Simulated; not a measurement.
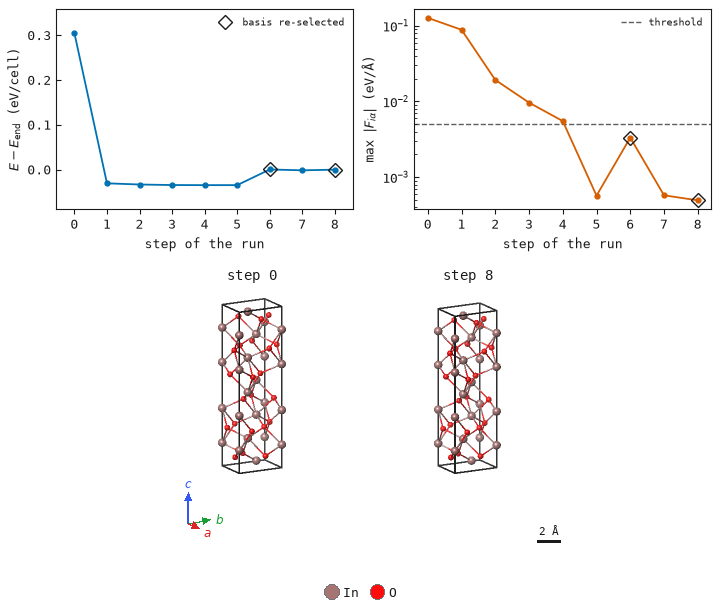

First and last geometry of a relaxation of solid In2O3 (built on the corundum type), with the history of the run. Style: ball-and-stick. Shown: the conventional cell (3 times the calculation's cell), slightly off an axis. Lengths and directions refer to the drawn axes.

Level of theory: DFT, LDA, plane waves, PAW. Set-up: plane-wave cutoff 420 eV; k-point mesh 6 × 6 × 6; occupations fermi dirac; smearing width 0.02 eV; no spin polarisation; cell and atoms relaxed; force threshold 0.005 eV/Å.

Question: Did the run converge, and what did it change?

Answer: It converged. The largest moves relative to the cell, 0.006 Å, are those of In atoms. By element the largest moves are In 0.006 Å, O 0.005 Å. The volume changes by −6.5 %, with a = b 5.576 → 5.462 Å (−2.0 %), c 14.756 → 14.373 Å (−2.6 %). Among the contacts that change: In–O 2.288 → 2.236 Å, In–O 2.156 → 2.110 Å. The space group stays R-3c (No. 167). The energy falls by 0.305 eV per cell of the calculation in 6 accepted moves (8 points after the start). The largest force component goes from 0.13 to 0.00049 eV/Å. The pressure goes from −10.66 to −0.02 GPa. The SCF was repeated twice at an unchanged geometry on a basis and grid sized afresh for the cell, which shifted the energy by 35.0 meV per cell of the calculation at most. The run took 26 s on 4 threads of Arm Neoverse V2, on a shared host, peak memory 0.56 GiB.

| step | E − E(0), meV/atom | largest force component, eV/Å | pressure, GPa | volume, Å³/atom | note |
| --- | --- | --- | --- | --- | --- |
| 0 | 0.00 | 0.1274 | -10.66 | 13.243 |  |
| 1 | -33.55 | 0.0886 | 2.36 | 12.253 |  |
| 2 | -33.81 | 0.0193 | -0.28 | 12.425 |  |
| 3 | -33.93 | 0.0097 | -0.02 | 12.407 |  |
| 4 | -33.96 | 0.0055 | 0.02 | 12.404 |  |
| 5 | -33.95 | 0.0006 | 0.01 | 12.404 |  |
| 6 | -30.45 | 0.0033 | -0.39 | 12.404 | same geometry, new basis |
| 7 | -30.65 | 0.0006 | -0.01 | 12.377 |  |
| 8 | -30.50 | 0.0005 | -0.02 | 12.377 | same geometry, new basis |
